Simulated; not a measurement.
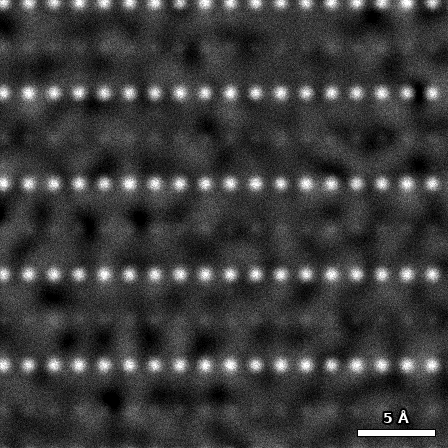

An image along [210] of one of the structures below (computed or model cells, partly hypothetical, each in its standard cell). The image is simulated as a sum over atoms of Z^1.7, blurred by a 0.67 Å probe (no channelling). The probe carries 15 % of its weight in a tail 2.5 times as wide. The display is stretched by a gamma of 0.8; percentages refer to the linear signal. Shot noise and the speckle of an amorphous layer were added.

A. KYbO2
Space group R-3m:H (No. 166). a = 3.344 Å, b = 3.344 Å, c = 18.033 Å, α = 90.00°, β = 90.00°, γ = 120.00°
| atom | site | symmetry | x | y | z |
| --- | --- | --- | --- | --- | --- |
| K | 3b | -3m | 0.3333 | 0.6667 | 0.1667 |
| Yb | 3a | -3m | 0.0000 | 0.0000 | 0.0000 |
| O | 6c | 3m | 0.0000 | 0.0000 | 0.2704 |

B. KBiTe2
Space group R-3m:H (No. 166). a = 4.507 Å, b = 4.507 Å, c = 24.568 Å, α = 90.00°, β = 90.00°, γ = 120.00°
| atom | site | symmetry | x | y | z |
| --- | --- | --- | --- | --- | --- |
| K | 3b | -3m | 0.3333 | 0.6667 | 0.1667 |
| Bi | 3a | -3m | 0.0000 | 0.0000 | 0.0000 |
| Te | 6c | 3m | 0.0000 | 0.0000 | 0.2621 |

C. BaO
Space group P6_3/mmc (No. 194). a = 3.799 Å, b = 3.799 Å, c = 6.681 Å, α = 90.00°, β = 90.00°, γ = 120.00°
| atom | site | symmetry | x | y | z |
| --- | --- | --- | --- | --- | --- |
| Ba | 2a | -3m. | 0.0000 | 0.0000 | 0.0000 |
| O | 2c | -6m2 | 0.3333 | 0.6667 | 0.2500 |

Question: Which structure was imaged?

Answer: A, KYbO2. Along [210] the projected cells are A 1.67 × 6.01 Å, 90°; B 2.25 × 8.19 Å, 90°; C 1.90 × 3.34 Å, 90°. The image repeats as A does, and its brightest columns are Yb.

Structure A: coordinates from a relaxation at fixed volume with the program, DFT PBEsol, scalar-relativistic, plane waves, PAW; the starting structure was generated, so it need not be a known form of this composition.

Wall times with 4 atoms in the input: PBEsol fixed-volume relaxation (2 runs), 13 to 57 s each; PBEsol cell relaxation, 46 s. They ran on 4 threads (processor not recorded). The times give a sense of scale, and aren't a controlled comparison. The program was a development build.
